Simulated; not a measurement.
WS₂: single-point calculation (part 2 of 3)

Continued. System: WS₂ (R-3m, 6 atoms in the cell). Method: DFT PBE+U, scalar-relativistic, plane waves, PAW, Ueff = 7 eV on W atom 1 d; Ueff = 7 eV on W atom 4 d, spin-polarised; cutoff 420 eV, 6×6×6 k-mesh, Gaussian smearing of 0.05 eV, collinear spins. The structure was built on a prototype by a generator; it need not be a known phase. It belongs to a series of runs on one base structure; here: random orbitals: random, high filling.

Geometry of the input (Å; fractional positions):
```
1.8439  -1.0646  11.1498
-1.8439  -1.0646  11.1498
0.0000  -4.2584  11.1498
W  0.0000  0.0000  0.0000
S  0.2520  0.2520  0.8740
S  0.7480  0.7480  0.6260
W  -0.0000  -0.0000  0.5000
S  0.2520  0.2520  0.3740
S  0.7480  0.7480  0.1260
```

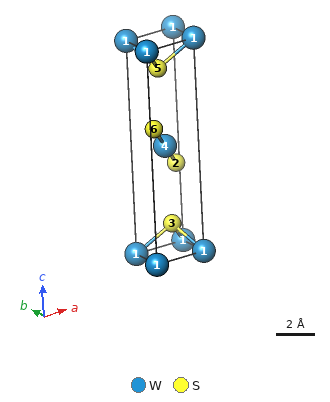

Fig. 1: The structure (ball-and-stick view of the reduced cell, seen slightly off an axis; atoms are numbered from 1 in the order of the input). An atom can appear more than once, as a periodic image.

Output, continued:
```
SCF iter   1: F=—  HF=-24363.064737 eV  |F-HF|=—  |Δ(HF+E_count)|=         —  Δρ=5.41e-2 (↑5.41e-2 ↓5.41e-2)  dr2=1.83e1  dr2_m=1.16e0  M=0.000 μB ∫|m|=3.953 μB  β_m=0.30  ethr=3.10e-3  ⟨swp⟩=6.1  Hψ=17729  notcnv=0  defer=2
preconditioner: auto → Resta (q_TF=auto, 2.338 Å⁻¹)  ε∞=4.9  [insulator: Δε(μ)=0.791 eV  Ē_g=9.875 eV  σ=0.050 eV  W_gap=1.00  n_scr=32 (ndim 8)  ℏωp=19.4 eV  f_vac=0.012  D(μ)=0.00/eV (n_scr^D=0)  ε∞_Penn≈4.9]
spin=Collinear: Resta preconditioning applied to the charge; magnetization (m = ρ↑ − ρ↓) channel mixes plain (no charge-response kernel on spin).
SCF iter   2: F=—  HF=-24359.634381 eV  |F-HF|=—  |Δ(HF+E_count)|=    3.43e0  Δρ=3.39e-2 (↑3.39e-2 ↓3.39e-2)  dr2=5.38e0  dr2_m=5.34e-1  M=0.000 μB ∫|m|=4.014 μB  β_m=0.30  ethr=3.10e-3  ⟨swp⟩=3.3  Hψ=8101  notcnv=0  defer=290
SCF iter   3: F=—  HF=-24358.701886 eV  |F-HF|=—  |Δ(HF+E_count)|=   9.32e-1  Δρ=1.70e-2 (↑1.70e-2 ↓1.70e-2)  dr2=6.30e-1  dr2_m=2.26e-1  M=0.000 μB ∫|m|=4.380 μB  β_m=1.00  ethr=3.10e-3  ⟨swp⟩=3.8  Hψ=7663  notcnv=0  defer=287
SCF iter   4: F=—  HF=-24359.100686 eV  |F-HF|=—  |Δ(HF+E_count)|=   3.99e-1  Δρ=1.17e-2 (↑1.17e-2 ↓1.17e-2)  dr2=1.20e0  dr2_m=1.47e-2  M=0.000 μB ∫|m|=4.322 μB  β_m=0.30  ethr=1.21e-3  ⟨swp⟩=3.2  Hψ=8704  notcnv=0  defer=257
SCF iter   5: F=—  HF=-24358.863668 eV  |F-HF|=—  |Δ(HF+E_count)|=   2.37e-1  Δρ=2.57e-3 (↑2.57e-3 ↓2.57e-3)  dr2=1.29e-2  dr2_m=4.82e-3  M=0.000 μB ∫|m|=4.541 μB  β_m=1.00  ethr=1.21e-3  ⟨swp⟩=3.1  Hψ=6756  notcnv=0  defer=257
SCF iter   6: F=—  HF=-24358.872343 eV  |F-HF|=—  |Δ(HF+E_count)|=   8.68e-3  Δρ=7.96e-4 (↑7.96e-4 ↓7.96e-4)  dr2=2.84e-3  dr2_m=2.23e-4  M=0.000 μB ∫|m|=4.594 μB  β_m=1.00  ethr=2.48e-5  ⟨swp⟩=2.1  Hψ=7365  notcnv=0  defer=265
SCF iter   7: F=—  HF=-24358.874162 eV  |F-HF|=—  |Δ(HF+E_count)|=   1.82e-3  Δρ=4.02e-4 (↑4.02e-4 ↓4.02e-4)  dr2=8.31e-4  dr2_m=7.18e-5  M=0.000 μB ∫|m|=4.623 μB  β_m=0.30  ethr=5.45e-6  ⟨swp⟩=2.0  Hψ=5292  notcnv=0  defer=265
Mixer restart at iter 7: flushing history
spin-set hold released at iteration 7 (site moments contracting): the magnetisation degrees of freedom join the quasi-Newton model from the next iteration; the mixer history was flushed
SCF iter   8: F=—  HF=-24358.874625 eV  |F-HF|=—  |Δ(HF+E_count)|=   4.63e-4  Δρ=2.66e-4 (↑2.66e-4 ↓2.66e-4)  dr2=2.74e-4  dr2_m=3.12e-5  M=0.000 μB ∫|m|=4.623 μB  β_m=0.63  ethr=1.60e-6  ⟨swp⟩=1.6  Hψ=3717  notcnv=0  defer=265
SCF iter   9: F=—  HF=-24358.875238 eV  |F-HF|=—  |Δ(HF+E_count)|=   6.13e-4  Δρ=9.81e-5 (↑9.81e-5 ↓9.81e-5)  dr2=7.08e-5  dr2_m=3.58e-6  M=0.000 μB ∫|m|=4.628 μB  β_m=0.59  ethr=5.27e-7  ⟨swp⟩=2.0  Hψ=6338  notcnv=0  defer=265
SCF iter  10: F=—  HF=-24358.875231 eV  |F-HF|=—  |Δ(HF+E_count)|=   7.49e-6  Δρ=3.62e-5 (↑3.62e-5 ↓3.62e-5)  dr2=8.21e-6  dr2_m=3.56e-7  M=0.000 μB ∫|m|=4.628 μB  β_m=0.80  ethr=1.36e-7  ⟨swp⟩=2.0  Hψ=4846  notcnv=0  defer=265
SCF iter  11: F=—  HF=-24358.875246 eV  |F-HF|=—  |Δ(HF+E_count)|=   1.51e-5  Δρ=7.06e-6 (↑7.06e-6 ↓7.06e-6)  dr2=5.36e-7  dr2_m=6.69e-9  M=0.000 μB ∫|m|=4.629 μB  β_m=0.90  ethr=1.58e-8  ⟨swp⟩=2.0  Hψ=5503  notcnv=0  defer=265
SCF iter  12: F=—  HF=-24358.875247 eV  |F-HF|=—  |Δ(HF+E_count)|=   7.78e-7  Δρ=2.45e-6 (↑2.45e-6 ↓2.45e-6)  dr2=2.09e-8  dr2_m=2.61e-9  M=0.000 μB ∫|m|=4.629 μB  β_m=0.95  ethr=1.03e-9  ⟨swp⟩=2.0  Hψ=5375  notcnv=0  defer=265
SCF iter  13: F=—  HF=-24358.875247 eV  |F-HF|=—  |Δ(HF+E_count)|=   5.76e-8  Δρ=5.44e-7 (↑5.44e-7 ↓5.44e-7)  dr2=1.40e-9  dr2_m=1.27e-10  M=0.000 μB ∫|m|=4.629 μB  β_m=0.95  ethr=4.01e-11  ⟨swp⟩=14.1  Hψ=27394  notcnv=0
Mixer restart at iter 13: flushing history
SCF iter  14: F=—  HF=-24358.876655 eV  |F-HF|=—  |Δ(HF+E_count)|=         —  Δρ=4.26e-6 (↑4.26e-6 ↓4.26e-6)  dr2=1.26e-7  dr2_m=7.55e-9  M=0.000 μB ∫|m|=4.629 μB  β_m=0.95  ethr=2.70e-12  ⟨swp⟩=3.0  Hψ=7949  notcnv=0
SCF iter  15: F=—  HF=-24365.225425 eV  |F-HF|=—  |Δ(HF+E_count)|=    6.35e0  Δρ=2.12e-2 (↑2.12e-2 ↓2.12e-2)  dr2=3.72e0  dr2_m=1.46e-1  M=0.000 μB ∫|m|=5.485 μB  β_m=0.01  ethr=2.70e-12  ⟨swp⟩=9.7  Hψ=27709  notcnv=0  defer=32
SCF iter  16: F=—  HF=-24365.227453 eV  |F-HF|=—  |Δ(HF+E_count)|=   2.03e-3  Δρ=2.11e-2 (↑2.11e-2 ↓2.11e-2)  dr2=3.66e0  dr2_m=1.45e-1  M=0.000 μB ∫|m|=5.486 μB  β_m=0.00  ethr=2.70e-12  ⟨swp⟩=6.0  Hψ=16808  notcnv=0  defer=183
SCF iter  17: F=—  HF=-24365.221826 eV  |F-HF|=—  |Δ(HF+E_count)|=   5.63e-3  Δρ=2.10e-2 (↑2.10e-2 ↓2.10e-2)  dr2=3.61e0  dr2_m=1.43e-1  M=0.000 μB ∫|m|=5.486 μB  β_m=0.01  ethr=2.70e-12  ⟨swp⟩=6.1  Hψ=14629  notcnv=0  defer=183
SCF iter  18: F=—  HF=-24365.199900 eV  |F-HF|=—  |Δ(HF+E_count)|=   2.19e-2  Δρ=2.06e-2 (↑2.06e-2 ↓2.06e-2)  dr2=3.43e0  dr2_m=1.40e-1  M=0.000 μB ∫|m|=5.480 μB  β_m=0.01  ethr=2.70e-12  ⟨swp⟩=6.9  Hψ=16809  notcnv=0  defer=183
SCF iter  19: F=—  HF=-24365.123207 eV  |F-HF|=—  |Δ(HF+E_count)|=   7.67e-2  Δρ=1.95e-2 (↑1.95e-2 ↓1.95e-2)  dr2=2.97e0  dr2_m=1.31e-1  M=0.000 μB ∫|m|=5.467 μB  β_m=0.03  ethr=2.70e-12  ⟨swp⟩=7.4  Hψ=18857  notcnv=0  defer=183
SCF iter  20: F=—  HF=-24364.986960 eV  |F-HF|=—  |Δ(HF+E_count)|=   1.36e-1  Δρ=1.69e-2 (↑1.69e-2 ↓1.69e-2)  dr2=1.92e0  dr2_m=1.11e-1  M=0.000 μB ∫|m|=5.411 μB  β_m=0.11  ethr=2.70e-12  ⟨swp⟩=8.0  Hψ=21677  notcnv=0  defer=184
SCF iter  21: F=—  HF=-24364.966894 eV  |F-HF|=—  |Δ(HF+E_count)|=   2.01e-2  Δρ=1.28e-2 (↑1.28e-2 ↓1.28e-2)  dr2=6.70e-1  dr2_m=8.23e-2  M=0.000 μB ∫|m|=5.384 μB  β_m=0.18  ethr=2.70e-12  ⟨swp⟩=8.3  Hψ=23042  notcnv=0  defer=192
SCF iter  22: F=—  HF=-24365.464716 eV  |F-HF|=—  |Δ(HF+E_count)|=   4.98e-1  Δρ=1.05e-2 (↑1.05e-2 ↓1.05e-2)  dr2=1.44e-1  dr2_m=6.34e-2  M=0.000 μB ∫|m|=5.330 μB  β_m=0.71  ethr=2.70e-12  ⟨swp⟩=8.1  Hψ=24293  notcnv=0  defer=230
SCF iter  23: F=—  HF=-24366.499429 eV  |F-HF|=—  |Δ(HF+E_count)|=    1.03e0  Δρ=7.85e-3 (↑7.85e-3 ↓7.85e-3)  dr2=1.98e-1  dr2_m=3.04e-2  M=0.000 μB ∫|m|=5.412 μB  β_m=0.95  ethr=2.70e-12  ⟨swp⟩=8.9  Hψ=26787  notcnv=0  defer=241
SCF iter  24: F=—  HF=-24366.766881 eV  |F-HF|=—  |Δ(HF+E_count)|=   2.67e-1  Δρ=2.71e-3 (↑2.71e-3 ↓2.71e-3)  dr2=2.88e-2  dr2_m=3.62e-3  M=0.000 μB ∫|m|=5.484 μB  β_m=0.97  ethr=2.70e-12  ⟨swp⟩=8.2  Hψ=23669  notcnv=0  defer=276
SCF iter  25: F=—  HF=-24366.821800 eV  |F-HF|=—  |Δ(HF+E_count)|=   5.49e-2  Δρ=1.56e-3 (↑1.56e-3 ↓1.56e-3)  dr2=6.65e-3  dr2_m=1.55e-3  M=0.000 μB ∫|m|=5.413 μB  β_m=0.99  ethr=2.70e-12  ⟨swp⟩=8.2  Hψ=21905  notcnv=0  defer=273
SCF iter  26: F=—  HF=-24366.861474 eV  |F-HF|=—  |Δ(HF+E_count)|=   3.97e-2  Δρ=9.50e-4 (↑9.50e-4 ↓9.50e-4)  dr2=3.59e-3  dr2_m=5.15e-4  M=0.000 μB ∫|m|=5.267 μB  β_m=0.99  ethr=2.70e-12  ⟨swp⟩=8.0  Hψ=21435  notcnv=0  defer=273
SCF iter  27: F=—  HF=-24366.875060 eV  |F-HF|=—  |Δ(HF+E_count)|=   1.36e-2  Δρ=1.24e-3 (↑1.24e-3 ↓1.24e-3)  dr2=5.93e-3  dr2_m=8.67e-4  M=0.000 μB ∫|m|=5.139 μB  β_m=0.82  ethr=2.70e-12  ⟨swp⟩=7.3  Hψ=19374  notcnv=0  defer=251
SCF iter  28: F=—  HF=-24366.900343 eV  |F-HF|=—  |Δ(HF+E_count)|=   2.53e-2  Δρ=5.66e-4 (↑5.66e-4 ↓5.66e-4)  dr2=2.90e-4  dr2_m=2.27e-4  M=0.000 μB ∫|m|=4.981 μB  β_m=1.00  ethr=2.70e-12  ⟨swp⟩=7.9  Hψ=21276  notcnv=0  defer=251
SCF iter  29: F=—  HF=-24366.897583 eV  |F-HF|=—  |Δ(HF+E_count)|=   2.76e-3  Δρ=8.22e-4 (↑8.22e-4 ↓8.22e-4)  dr2=3.28e-3  dr2_m=3.57e-4  M=0.000 μB ∫|m|=5.016 μB  β_m=1.00  ethr=2.70e-12  ⟨swp⟩=7.2  Hψ=18755  notcnv=0  defer=264  recentre
SCF iter  30: F=—  HF=-24366.905460 eV  |F-HF|=—  |Δ(HF+E_count)|=   7.88e-3  Δρ=2.48e-4 (↑2.48e-4 ↓2.48e-4)  dr2=4.00e-4  dr2_m=2.50e-5  M=0.000 μB ∫|m|=4.906 μB  β_m=1.00  ethr=2.70e-12  ⟨swp⟩=8.0  Hψ=20957  notcnv=0  defer=267
SCF iter  31: F=—  HF=-24366.905579 eV  |F-HF|=—  |Δ(HF+E_count)|=   1.19e-4  Δρ=1.49e-4 (↑1.49e-4 ↓1.49e-4)  dr2=8.48e-5  dr2_m=1.23e-5  M=0.000 μB ∫|m|=4.933 μB  β_m=1.00  ethr=2.70e-12  ⟨swp⟩=6.7  Hψ=16984  notcnv=0  defer=267
SCF iter  32: F=—  HF=-24366.905927 eV  |F-HF|=—  |Δ(HF+E_count)|=   3.48e-4  Δρ=8.91e-5 (↑8.91e-5 ↓8.91e-5)  dr2=1.42e-5  dr2_m=4.34e-6  M=0.000 μB ∫|m|=4.923 μB  β_m=1.00  ethr=2.70e-12  ⟨swp⟩=6.1  Hψ=15392  notcnv=0  defer=267
SCF iter  33: F=—  HF=-24366.906099 eV  |F-HF|=—  |Δ(HF+E_count)|=   1.71e-4  Δρ=8.42e-5 (↑8.42e-5 ↓8.42e-5)  dr2=1.39e-5  dr2_m=4.13e-6  M=0.000 μB ∫|m|=4.921 μB  β_m=0.36  ethr=2.70e-12  ⟨swp⟩=5.7  Hψ=13924  notcnv=0  defer=267
SCF iter  34: F=—  HF=-24366.906276 eV  |F-HF|=—  |Δ(HF+E_count)|=   1.77e-4  Δρ=1.12e-4 (↑1.12e-4 ↓1.12e-4)  dr2=3.48e-5  dr2_m=7.32e-6  M=0.000 μB ∫|m|=4.927 μB  β_m=1.00  ethr=2.70e-12  ⟨swp⟩=6.1  Hψ=14754  notcnv=0  defer=267
SCF iter  35: F=—  HF=-24366.906770 eV  |F-HF|=—  |Δ(HF+E_count)|=   4.95e-4  Δρ=8.78e-5 (↑8.78e-5 ↓8.78e-5)  dr2=1.28e-5  dr2_m=4.59e-6  M=0.000 μB ∫|m|=4.920 μB  β_m=0.64  ethr=2.70e-12  ⟨swp⟩=6.2  Hψ=15649  notcnv=0  defer=267
SCF iter  36: F=—  HF=-24366.906281 eV  |F-HF|=—  |Δ(HF+E_count)|=   4.89e-4  Δρ=7.98e-5 (↑7.98e-5 ↓7.98e-5)  dr2=7.88e-6  dr2_m=3.79e-6  M=0.000 μB ∫|m|=4.920 μB  β_m=1.00  ethr=2.70e-12  ⟨swp⟩=6.3  Hψ=15837  notcnv=0  defer=263
SCF iter  37: F=—  HF=-24366.906272 eV  |F-HF|=—  |Δ(HF+E_count)|=   9.21e-6  Δρ=7.78e-5 (↑7.78e-5 ↓7.78e-5)  dr2=7.15e-6  dr2_m=3.62e-6  M=0.000 μB ∫|m|=4.918 μB  β_m=1.00  ethr=2.70e-12  ⟨swp⟩=4.8  Hψ=11850  notcnv=0  defer=260
SCF iter  38: F=—  HF=-24366.906224 eV  |F-HF|=—  |Δ(HF+E_count)|=   4.78e-5  Δρ=7.75e-5 (↑7.75e-5 ↓7.75e-5)  dr2=7.06e-6  dr2_m=3.58e-6  M=0.000 μB ∫|m|=4.918 μB  β_m=1.00  ethr=2.70e-12  ⟨swp⟩=4.8  Hψ=11240  notcnv=0  defer=260
SCF iter  39: F=—  HF=-24366.906196 eV  |F-HF|=—  |Δ(HF+E_count)|=   2.86e-5  Δρ=7.74e-5 (↑7.74e-5 ↓7.74e-5)  dr2=7.00e-6  dr2_m=3.57e-6  M=0.000 μB ∫|m|=4.918 μB  β_m=0.07  ethr=2.70e-12  ⟨swp⟩=4.6  Hψ=10919  notcnv=0  defer=260
SCF iter  40: F=—  HF=-24366.906123 eV  |F-HF|=—  |Δ(HF+E_count)|=   7.26e-5  Δρ=7.70e-5 (↑7.70e-5 ↓7.70e-5)  dr2=6.69e-6  dr2_m=3.52e-6  M=0.000 μB ∫|m|=4.918 μB  β_m=0.11  ethr=2.70e-12  ⟨swp⟩=5.1  Hψ=11926  notcnv=0  defer=260
SCF iter  41: F=—  HF=-24366.906006 eV  |F-HF|=—  |Δ(HF+E_count)|=   1.17e-4  Δρ=7.63e-5 (↑7.63e-5 ↓7.63e-5)  dr2=6.55e-6  dr2_m=3.45e-6  M=0.000 μB ∫|m|=4.918 μB  β_m=0.25  ethr=2.70e-12  ⟨swp⟩=5.4  Hψ=12916  notcnv=0  defer=260
SCF iter  42: F=—  HF=-24366.905639 eV  |F-HF|=—  |Δ(HF+E_count)|=   3.67e-4  Δρ=7.40e-5 (↑7.40e-5 ↓7.40e-5)  dr2=6.39e-6  dr2_m=3.23e-6  M=0.000 μB ∫|m|=4.918 μB  β_m=0.17  ethr=2.70e-12  ⟨swp⟩=6.4  Hψ=15686  notcnv=0  defer=260
SCF iter  43: F=—  HF=-24366.905314 eV  |F-HF|=—  |Δ(HF+E_count)|=   3.25e-4  Δρ=7.23e-5 (↑7.23e-5 ↓7.23e-5)  dr2=6.01e-6  dr2_m=3.11e-6  M=0.000 μB ∫|m|=4.919 μB  β_m=1.00  ethr=2.70e-12  ⟨swp⟩=6.4  Hψ=15454  notcnv=0  defer=260
SCF iter  44: F=—  HF=-24366.904435 eV  |F-HF|=—  |Δ(HF+E_count)|=   8.79e-4  Δρ=8.48e-5 (↑8.48e-5 ↓8.48e-5)  dr2=9.55e-6  dr2_m=4.34e-6  M=0.000 μB ∫|m|=4.920 μB  β_m=0.89  ethr=2.70e-12  ⟨swp⟩=7.0  Hψ=16975  notcnv=0  defer=261
SCF iter  45: F=—  HF=-24366.905497 eV  |F-HF|=—  |Δ(HF+E_count)|=   1.06e-3  Δρ=7.51e-5 (↑7.51e-5 ↓7.51e-5)  dr2=6.94e-6  dr2_m=3.36e-6  M=0.000 μB ∫|m|=4.919 μB  β_m=1.00  ethr=2.70e-12  ⟨swp⟩=7.0  Hψ=17392  notcnv=0  defer=261
SCF iter  46: F=—  HF=-24366.905905 eV  |F-HF|=—  |Δ(HF+E_count)|=   4.09e-4  Δρ=9.24e-5 (↑9.24e-5 ↓9.24e-5)  dr2=1.15e-5  dr2_m=5.14e-6  M=0.000 μB ∫|m|=4.917 μB  β_m=0.12  ethr=2.70e-12  ⟨swp⟩=6.2  Hψ=15785  notcnv=0  defer=261
SCF iter  47: F=—  HF=-24366.905300 eV  |F-HF|=—  |Δ(HF+E_count)|=   6.05e-4  Δρ=1.36e-4 (↑1.36e-4 ↓1.36e-4)  dr2=3.14e-5  dr2_m=1.11e-5  M=0.000 μB ∫|m|=4.915 μB  β_m=0.15  ethr=2.70e-12  ⟨swp⟩=6.5  Hψ=15914  notcnv=0  defer=261  recentre
SCF iter  48: F=—  HF=-24366.906209 eV  |F-HF|=—  |Δ(HF+E_count)|=   9.09e-4  Δρ=1.04e-4 (↑1.04e-4 ↓1.04e-4)  dr2=1.66e-5  dr2_m=6.28e-6  M=0.000 μB ∫|m|=4.917 μB  β_m=0.14  ethr=2.70e-12  ⟨swp⟩=7.0  Hψ=16460  notcnv=0  defer=261
SCF iter  49: F=—  HF=-24366.905365 eV  |F-HF|=—  |Δ(HF+E_count)|=   8.44e-4  Δρ=1.70e-4 (↑1.70e-4 ↓1.70e-4)  dr2=4.39e-5  dr2_m=1.75e-5  M=0.000 μB ∫|m|=4.915 μB  β_m=0.11  ethr=2.70e-12  ⟨swp⟩=6.7  Hψ=16324  notcnv=0  defer=260  recentre
SCF iter  50: F=—  HF=-24366.905629 eV  |F-HF|=—  |Δ(HF+E_count)|=   2.64e-4  Δρ=1.43e-4 (↑1.43e-4 ↓1.43e-4)  dr2=3.87e-5  dr2_m=1.20e-5  M=0.000 μB ∫|m|=4.923 μB  β_m=0.96  ethr=2.70e-12  ⟨swp⟩=6.4  Hψ=15577  notcnv=0  defer=260
SCF iter  51: F=—  HF=-24366.906400 eV  |F-HF|=—  |Δ(HF+E_count)|=   7.70e-4  Δρ=7.93e-5 (↑7.93e-5 ↓7.93e-5)  dr2=7.93e-6  dr2_m=3.73e-6  M=0.000 μB ∫|m|=4.919 μB  β_m=0.98  ethr=2.70e-12  ⟨swp⟩=6.5  Hψ=16191  notcnv=0  defer=260
SCF iter  52: F=—  HF=-24366.906694 eV  |F-HF|=—  |Δ(HF+E_count)|=   2.94e-4  Δρ=1.29e-4 (↑1.29e-4 ↓1.29e-4)  dr2=2.37e-5  dr2_m=1.01e-5  M=0.000 μB ∫|m|=4.915 μB  β_m=0.46  ethr=2.70e-12  ⟨swp⟩=6.3  Hψ=15350  notcnv=0  defer=260  recentre
SCF iter  53: F=—  HF=-24366.905752 eV  |F-HF|=—  |Δ(HF+E_count)|=   9.42e-4  Δρ=7.75e-5 (↑7.75e-5 ↓7.75e-5)  dr2=7.63e-6  dr2_m=3.54e-6  M=0.000 μB ∫|m|=4.921 μB  β_m=0.39  ethr=2.70e-12  ⟨swp⟩=7.0  Hψ=16930  notcnv=0  defer=260
SCF iter  54: F=—  HF=-24366.904924 eV  |F-HF|=—  |Δ(HF+E_count)|=   8.28e-4  Δρ=7.68e-5 (↑7.68e-5 ↓7.68e-5)  dr2=7.22e-6  dr2_m=3.51e-6  M=0.000 μB ∫|m|=4.922 μB  β_m=0.61  ethr=2.70e-12  ⟨swp⟩=7.0  Hψ=16678  notcnv=0  defer=260
SCF iter  55: F=—  HF=-24366.902926 eV  |F-HF|=—  |Δ(HF+E_count)|=   2.00e-3  Δρ=2.93e-4 (↑2.93e-4 ↓2.93e-4)  dr2=1.52e-4  dr2_m=5.23e-5  M=0.000 μB ∫|m|=4.917 μB  β_m=1.00  ethr=2.70e-12  ⟨swp⟩=7.4  Hψ=19781  notcnv=0  defer=260  recentre
```

The run behind this (6 atoms in its input) needed 3.9 min of wall time on 4 threads of Arm Neoverse V2, with a peak memory of 2 GiB. The command was `dft run input.yaml --threads 4 --pin off --max-ram 6144MiB --backend cpu --events-out ev --progress --plain --runs-dir out`. The host was shared with other jobs. The program was a development build.
